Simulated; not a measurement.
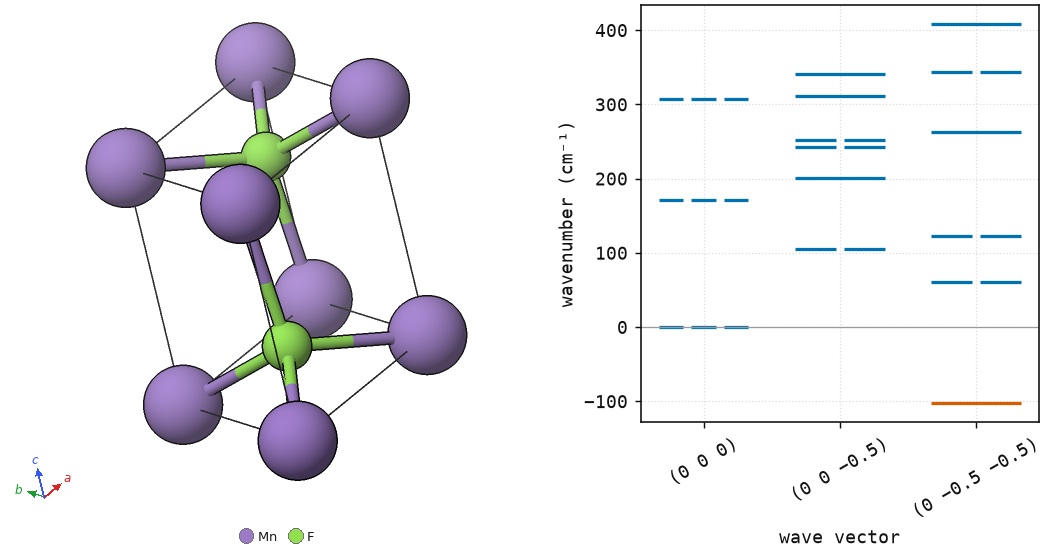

The plot gives the computed phonon frequencies at several wave vectors (in fractions of the reciprocal vectors of the given cell) for MnF₂, space group Fm-3m (No. 225) (cell built by us, not taken from a database). Imaginary frequencies are drawn as negative. The cell is drawn beside the plot.

Starting cell:
```
CELL_PARAMETERS angstrom
0.00000 2.61798 2.61798
2.61798 0.00000 2.61798
2.61798 2.61798 0.00000
ATOMIC_POSITIONS crystal
Mn 0.00000 0.00000 0.00000
F 0.25000 0.25000 0.25000
F 0.75000 0.75000 0.75000
```

Computed with an electronic-structure code: harmonic phonon frequencies at the irreducible points of a q mesh with atoms at rest in the given cell, q in fractions of the reciprocal cell vectors, no long-range term at q = 0, imaginary frequencies are negative, the first points where there are many; plane waves with PAW datasets. Level: PBE, collinear spin. The state reached is ferromagnetic.

```
       setting            value
   wave cutoff           420 eV
        k mesh         10×10×10
   occupations         Gaussian
smearing width          0.02 eV
      pressure            0 GPa
 phonon method  linear response
        q mesh            2×2×2
```

What do the frequencies say about stability?

Imaginary modes appear at (0 −0.5 −0.5), the softest at 102.8i cm⁻¹, so the structure is dynamically unstable.

Where does the highest mode lie?

The highest mode among the wave vectors computed lies at 408.1 cm⁻¹, at (0 −0.5 −0.5) (at the zone centre itself the field of polar modes is left out).

Limits of the calculation: another magnetic order may lie lower; vibrations at or below zero.

Run time: the PBE phonon run behind this took 6.6 min of wall time on one thread of Arm Neoverse V2, with a peak memory of 1.4 GiB. Command: `dft run input.yaml --threads 1 --pin off --max-ram 3072MiB --backend cpu --events-out ev --progress --plain --runs-dir out`. The host was shared with other jobs. The program was a development build.
